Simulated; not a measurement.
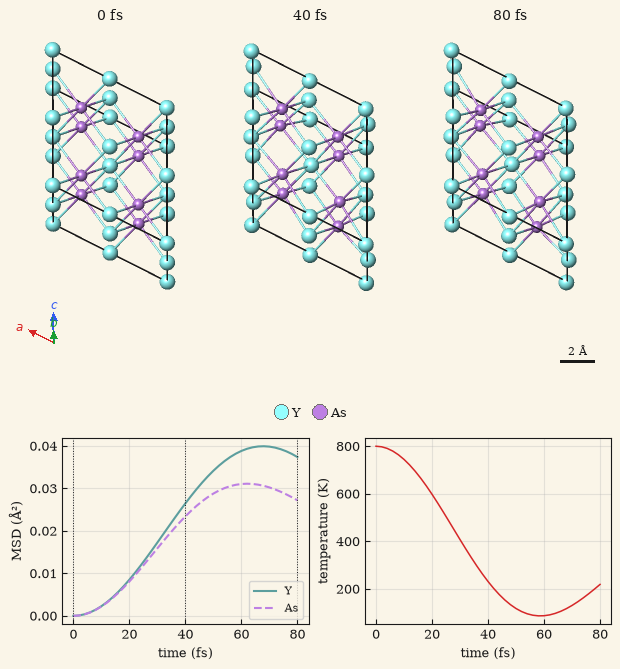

Molecular dynamics of a 16-atom cell of YAs (built on the rocksalt type), 80 fs long. Frames and the history of the run. The picture is a ball-and-stick view of the reduced simulation cell, seen from a free direction. Bonds to atoms that aren't drawn are left out. Lengths and directions refer to the drawn axes.

The calculation used DFT, PBE, plane waves, PAW. Run with plane-wave cutoff 420 eV; k-point mesh 2 × 2 × 2; Fermi-Dirac smearing 0.069 eV; constant energy (NVE); velocities drawn for 800 K; time step 2 fs.

Input
```yaml
crystal:
  lattice:
    - [0.0, 5.825600161, 5.825600161]
    - [5.825600161, 0.0, 5.825600161]
    - [5.825600161, 5.825600161, 0.0]
  atoms:
    - { symbol: "Y", position: [0.0, 0.0, 0.0] }
    - { symbol: As, position: [0.25, 0.25, 0.25] }
    - { symbol: "Y", position: [0.0, 0.0, 0.5] }
    - { symbol: As, position: [0.25, 0.25, 0.75] }
    - { symbol: "Y", position: [0.0, 0.5, 0.0] }
    - { symbol: As, position: [0.25, 0.75, 0.25] }
    - { symbol: "Y", position: [0.0, 0.5, 0.5] }
    - { symbol: As, position: [0.25, 0.75, 0.75] }
    - { symbol: "Y", position: [0.5, 0.0, 0.0] }
    - { symbol: As, position: [0.75, 0.25, 0.25] }
    - { symbol: "Y", position: [0.5, 0.0, 0.5] }
    - { symbol: As, position: [0.75, 0.25, 0.75] }
    - { symbol: "Y", position: [0.5, 0.5, 0.0] }
    - { symbol: As, position: [0.75, 0.75, 0.25] }
    - { symbol: "Y", position: [0.5, 0.5, 0.5] }
    - { symbol: As, position: [0.75, 0.75, 0.75] }
kpoints:
  mp_grid: { grid: [2, 2, 2] }
hamiltonian:
  xc: pbe
scf:
  occupations: { method: fermi_dirac, width: 0.069 }
md:
  ensemble: nve
  temperature: 800
  timestep: 2.0
  n_steps: 40
  initial_velocities: maxwell_boltzmann
  seed: 5227
```

Run as
```bash
dft run input.yaml --threads 4 --pin off --max-ram 3686MiB --backend cpu --events-out ev --progress --plain --runs-dir out
```

Question: Describe the run.

Answer: In the second half of the run the atoms are, in the root-mean-square, this far from where they began (common drift taken out): Y 0.19 Å, As 0.17 Å. The run lasts only 80 fs, too short to tell vibration from diffusion. Over the second half the temperature averages 139 K (spread ±46 K). The first frame carries almost no forces, so kinetic energy first flows into potential energy: the temperature drops from 800 to 87 K within 58 fs, and without a thermostat its mean stays below the start. The potential energy in the second half lies on average 80.1 meV per atom above the first frame. The total energy stays between 0 and 0.062 meV per atom of its start. A straight-line fit has a slope that amounts to +0.056 meV per atom over 80 fs (0.1 % of the mean kinetic energy), its mean offset in the second half is 0.1 %, and the ripple about the line is under 0.1 % of the kinetic energy's fluctuation. With a drift under 2 % and a ripple under 7 %, the integration is accurate.

The run took 4.5 min on 4 threads of Intel(R) Xeon(R) Processor @ 2.50GHz (Skylake/Cascade Lake), on a shared host, peak memory 1.6 GiB.
